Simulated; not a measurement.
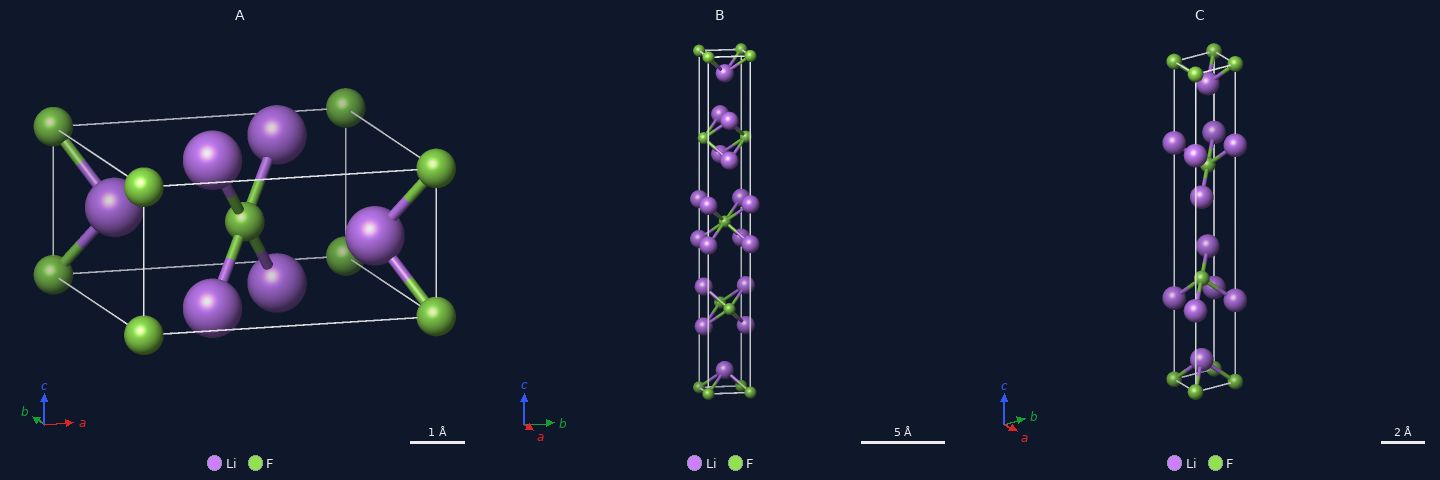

Three structures of Li2F, each relaxed to rest (conventional cells in solid outline, small ones repeated, each panel with its own scale). Method: DFT PBE, scalar-relativistic, plane waves, PAW, without spin polarisation.

**Name the structure in each panel.**

A: 6 atoms a cell on a primitive tetragonal lattice, P4_2/mnm; B: 12 atoms a cell on a body-centred tetragonal lattice, I4_1/amd; C: 9 atoms a cell on a rhombohedral (trigonal R) lattice, R-3m.

**Rank them by energy, lowest first.**

C, then A (+131 meV/atom) and B (+182 meV/atom), energies at zero smearing.

**Collect the results in a table.**

| panel | structure | E − E(lowest) (meV/atom) | volume (Å³/atom) | gap (eV) |
| --- | --- | --- | --- | --- |
| C | R-3m | 0 | 12.2 | metal |
| A | P4_2/mnm | 131 | 15.2 | metal |
| B | I4_1/amd | 182 | 11.8 | metal |

Some of these may be structure types tried for this composition rather than known phases, and the most stable form need not be among them. Gaps are taken on the k-mesh, the band path or extra points of each run.

Run times: 3 timed runs behind this (PBE cell relaxation; inputs of 3 to 6 atoms) took 86 s to 4.7 min of wall time each, on one thread of Arm Neoverse V1. Launch command: `dft run input.yaml --threads 1 --pin off --max-ram 2560MiB --backend cpu --events-out ev --progress --plain --runs-dir out`. The hosts were shared, and the program was a development build.
